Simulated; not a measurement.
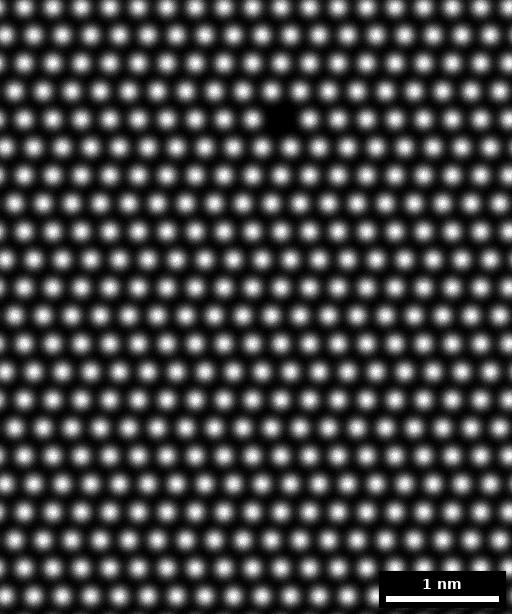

Z-contrast image of Ta (P6_3/mmc, No. 194) along [100]. Simulation: incoherent imaging, intensity Z^1.7 per atom, probe width 1.30 Å, thin sample. Shot noise was added.

The sample is 1 repeat (3.0 Å) thick. One point defect was put into the perfect crystal, without relaxing the atoms around it. Brightness is counted from the darkest point of the image. Host structure: the input geometry of a calculation; the starting structure was generated, so it need not be a known form of this composition.

> Where is the defect (in Å from the left and the top edge), and what does its contrast suggest?

At about 25 Å from the left and 11 Å from the top. The column has all but vanished there, which points to a vacancy or a much lighter atom. The column holds 1 atom (Ta) through the sample, and one Ta atom is missing, so its peak vanishes.

Run time: the run behind this (4 atoms in its input) needed 2.8 s (wall time) on 2 threads (processor not recorded). The program was a development build.
